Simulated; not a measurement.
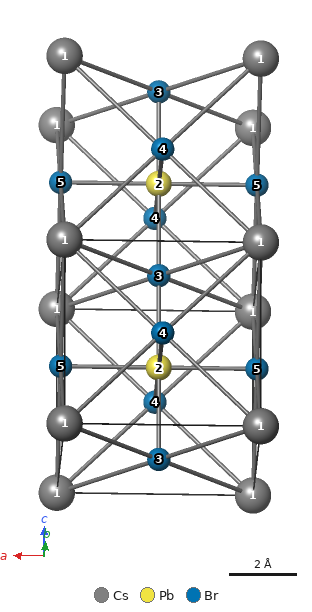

This is crystalline CsPbBr₃ (built on the cubic perovskite type) at its r2SCAN-relaxed geometry. A ball-and-stick model of the cell of the calculation, repeated 1 × 1 × 2 with one cell outlined, seen from a free direction.

Theory: DFT, HSE06, plane waves, PAW. (plane-wave cutoff 420 eV; k-point mesh 4 × 4 × 4; occupations fixed; no spin polarisation)

The variant: All lengths are scaled by +3.0 % (volume +9.3 %). The atoms were relaxed with r2SCAN under that strain, and this is a single point on that geometry.

Input
```yaml
crystal:
  lattice:
    - [6.1212501591, 0.0, 0.0]
    - [0.0, 6.1212501591, 0.0]
    - [0.0, 0.0, 6.1212501591]
  atoms:
    - { symbol: Cs, position: [0.0, 0.0, 0.0] }
    - { symbol: Pb, position: [0.5, 0.5, 0.5] }
    - { symbol: Br, position: [0.5, 0.5, 0.0] }
    - { symbol: Br, position: [0.5, 0.0, 0.5] }
    - { symbol: Br, position: [0.0, 0.5, 0.5] }
kpoints:
  mp_grid: { grid: [4, 4, 4] }
  band_path:
    path: [[0.0, 0.0, 0.0], [0.0, 0.5, 0.0], [0.5, 0.5, 0.0], [0.5, 0.5, 0.5]]
    npoints: 1
hamiltonian:
  xc: hse06
scf:
  occupations: { method: fixed }
  n_extra_bands: 5
output:
  forces: true
  stress: true
  eigenvalues: true
```

### Predict the response.

Energy change: +13.2 meV per atom. The pressure goes from 0.3 to −1.2 GPa. All forces vanish by symmetry. Some distances before and after: Br–Cs 4.202 → 4.328 Å, Br–Pb 2.971 → 3.061 Å. The space group stays Pm-3m (No. 221).

Drawn alike, the variant:

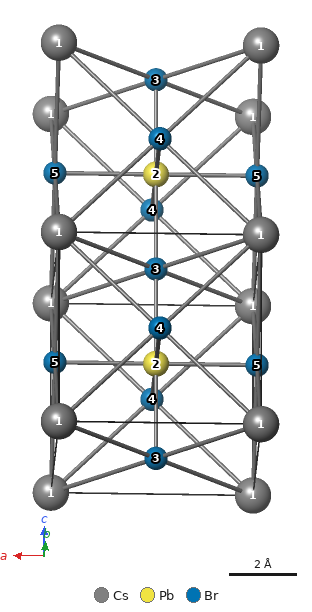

Of two timed runs behind this (HSE06 single point; inputs of 5 atoms), the shorter needed 54 s of wall time and the longer 65 s, on one NVIDIA H100 GPU, with 2 threads of AMD EPYC 7R13 (Zen 3). The hosts were shared, so the times are rough. The program was a development build.
